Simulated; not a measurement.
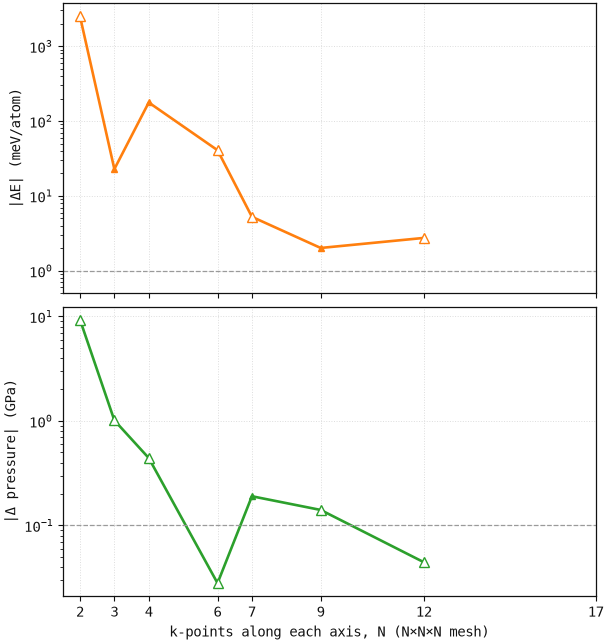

One cell, run at 8 values of the k-point mesh.
- system: Ce (Fm-3m, 1 atom in the cell)
- method: DFT, r2SCAN, plane waves (500 eV) with PAW, scalar-relativistic; Fermi–Dirac smearing of 0.1 eV, no spin polarisation
ΔE is the free energy less its value at the densest setting, 17×17×17.
Dashed lines or grey bands mark the tolerance: 1 meV/atom and 0.1 GPa.
On logarithmic panels, open markers lie below the reference value and filled ones above.

**What is enough for the free energy to 1 meV/atom?**

The free energy at the last setting but one, 12×12×12, is still more than 1 meV/atom from the densest setting's value, so the scan doesn't show it converged. It is off by 2500 meV/atom at 2×2×2, 41 meV/atom at 6×6×6 and 2.7 meV/atom at 12×12×12.

**And the pressure, to 0.1 GPa?**

The pressure is within 0.1 GPa of the densest setting's value from 12×12×12 on. The agreement at 6×6×6 is by chance. It is off by 9.3 GPa at 2×2×2, 0.028 GPa at 6×6×6 and 0.14 GPa at 9×9×9.

Time and hardware: 8 timed runs behind this needed 0.95 to 6.3 s of wall time each (median 1.5 s), on 2 threads of AMD EPYC 7R43 (Zen 3). Launch command: `dft run input.yaml --threads 2 --pin off --max-ram 5120MiB --backend cpu --events-out ev --progress --plain --runs-dir out`. The hosts were shared with other jobs. The program was a development build.
